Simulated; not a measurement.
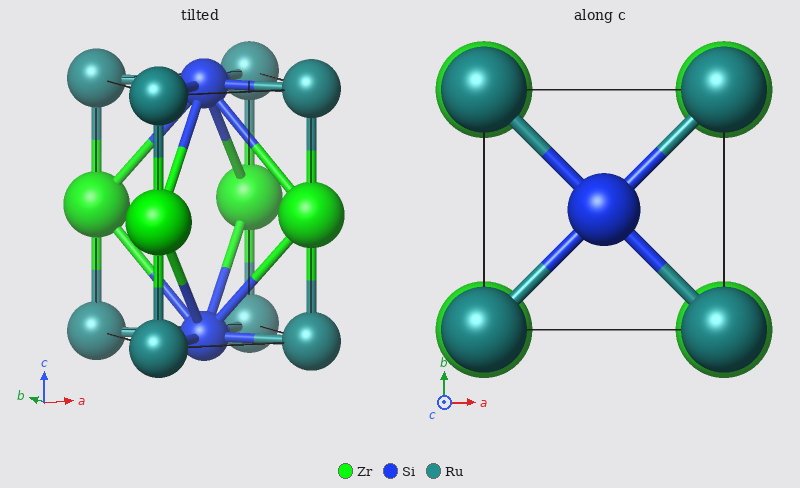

Crystal structure, ball-and-stick style, seen slightly off an axis and along the c axis. Atoms at the boundary of the conventional unit cell (the box) are drawn once for each face, edge or corner they touch. Cell: a = 3.35 Å, b = 3.35 Å, c = 5.17 Å, α = 90.00°, β = 90.00°, γ = 90.00°.

The structure comes from a random cell made by a generator, so it need not be a real form of the compound. Earlier steps of the study may have refined or changed the cell and positions. The program was used for an electronic-structure calculation on it.

### State composition, symmetry and coordination.

Composition: ZrSiRu. It is primitive tetragonal, space group P4/mmm (No. 123). Atoms per cell: 3 (1 Zr, 1 Si, 1 Ru). Each Si atom is coordinated by eight Zr and four Ru (about 3.5 Å to Zr, 2.4 Å to Ru). Ru is surrounded by four Si and two Zr in a distorted octahedral arrangement (about 2.4 Å to Si, 2.6 Å to Zr). Some metal-metal contacts may not be counted. The bonds build a three-dimensional framework.

Computational set-up: DFT PBE, scalar-relativistic, plane waves, PAW, a kinetic-energy cutoff of 420 eV, a 14×14×10 grid in reciprocal space, Gaussian smearing of 0.1 eV, no spin polarisation.

### What is the electronic character?

No gap: in this calculation bands cross the Fermi level.

### Give the Bader charge of each element.

Zr +0.81 e; Si +0.36 e; Ru -1.17 e.

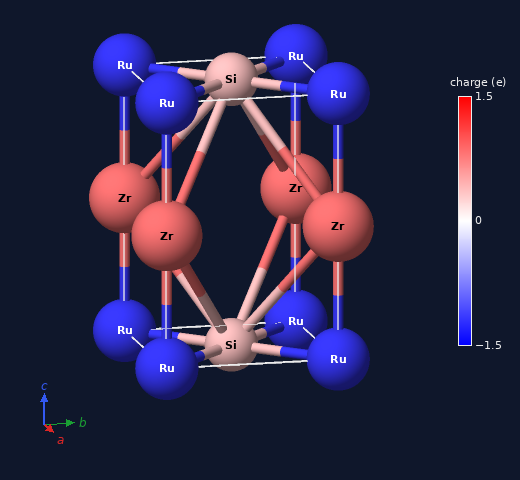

The atoms coloured by those charges. The run's cell of 3 atoms is drawn.

### Do the forces and the stress vanish for this geometry?

Yes. All forces vanish to within 0.01 eV/Å. The pressure is 0.0 GPa, close to zero.

Cost: the PBE single point behind this (3 atoms in its input) took 56 s (wall time) on one thread of Arm Neoverse V1, with a peak memory of 0.55 GiB. Launch command: `dft run input.yaml --threads 1 --pin off --max-ram 2560MiB --backend cpu --events-out ev --progress --plain --runs-dir out`. The host was shared, so the time is rough. The program was a development build.
